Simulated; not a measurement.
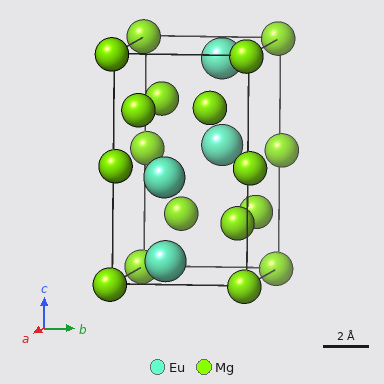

This spheres-only model is shown slightly off an axis. The parallelepiped is the cell (the run's own, in a reduced setting).

```xyz
12
Lattice="-6.1540 -0.1104 -0.1208 2.9814 -5.4654 -0.0949 0.1953 0.2900 10.3654" Properties=species:S:1:pos:R:3 pbc="T T T"
Eu   -3.1114   -1.7705    0.6620
Eu    0.0170   -3.4307    5.6663
Eu   -3.0278   -1.5727    4.4285
Eu    0.1725   -3.2572    9.5563
Mg   -2.9292   -5.1630   10.0985
Mg   -5.9570   -0.0417    5.1645
Mg   -0.0746   -1.6622    2.4663
Mg   -4.5886   -0.6698    7.5815
Mg   -1.6554   -4.6750    2.3886
Mg   -2.8806   -3.5408    7.6698
Mg    1.6329   -4.6759    2.5352
Mg   -1.3929   -0.9289    7.7711
```

Run with DFT, PAW plane waves, PBE+U and these settings: a basis cut at 420 eV, k-points about 0.30 Å⁻¹ apart, Fermi-Dirac smearing of 0.1 eV, U_eff = 5.94 eV on Eu f, collinear spins.

Describe the magnetic solution.

In the lowest state found: ferromagnetic (within this cell). Site moments: 4 Eu +7.0 to +7.1 μB. The net spin moment of the whole cell is 29.8 μB, including what lies between the atoms and on sites without an arrow.

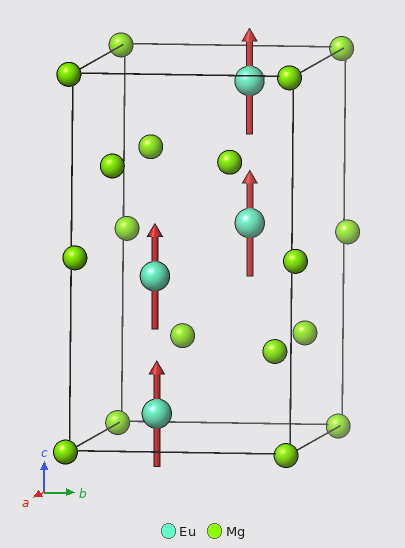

Arrows are the site magnetic moments above 0.25 μB; longer means larger, and red and blue are up and down (without spin-orbit coupling the axis itself is arbitrary).

The picture shows a known structure type with the cell strained and the atoms shaken on purpose; the geometry isn't optimised. The program was used for an electronic-structure calculation on it.

At this level of theory the cell isn't at rest (force components up to 0.9 eV/Å), so its distances can differ from those at equilibrium, the more so the softer the solid, and its magnetic state may change on relaxation.

Timing: the run behind this (12 atoms in its input) needed 1.9 min (wall time) on 2 threads (processor not recorded). The program was a development build.
